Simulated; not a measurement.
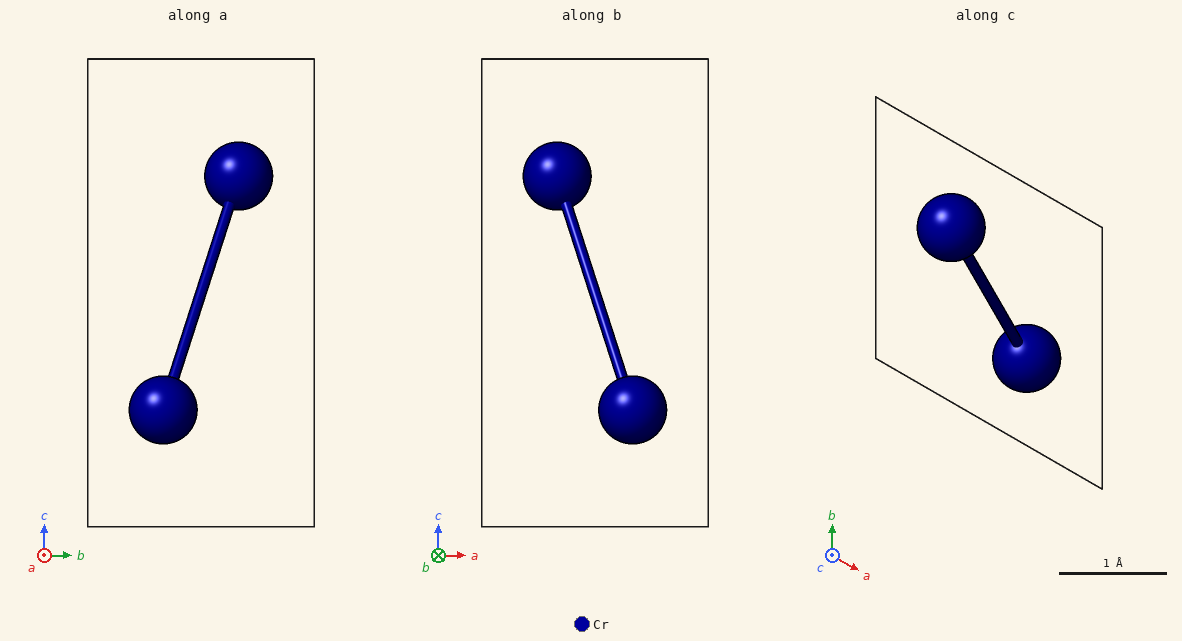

This ball-and-stick model is shown along the a axis, along the b axis and along the c axis. One conventional unit cell is outlined, and atoms on its boundary appear in each equivalent place.

Lattice parameters: a = 2.4567 Å, b = 2.4567 Å, c = 4.3951 Å, α = 90.000°, β = 90.000°, γ = 120.000°.

Question: Transcribe the picture into a CIF in P1 with every atom of the cell.

Answer:
```cif
data_structure
_symmetry_space_group_name_H-M 'P 1'
_symmetry_Int_Tables_number 1
_cell_length_a 2.4567
_cell_length_b 2.4567
_cell_length_c 4.3951
_cell_angle_alpha 90.000
_cell_angle_beta 90.000
_cell_angle_gamma 120.000
_cell_volume 22.97
loop_
_atom_site_label
_atom_site_type_symbol
_atom_site_fract_x
_atom_site_fract_y
_atom_site_fract_z
_atom_site_occupancy
Cr1 Cr 0.3333 0.6667 0.7500 1
Cr2 Cr 0.6667 0.3333 0.2500 1
```

The model was built from a structure type filled with this element by a generator (whether the element takes this form wasn't checked). Earlier steps of the study may have refined or changed the cell and positions. The program was used for an electronic-structure calculation on it.

Timing: the PBEsol single point behind this (2 atoms in its input) took 9.1 s of wall time on 2 threads of Arm Neoverse V2, with a peak memory of 0.68 GiB. Command: `dft run input.yaml --threads 2 --pin off --max-ram 4096MiB --backend cpu --events-out ev --progress --plain --runs-dir out`. The host was shared with other jobs. The program was a development build.
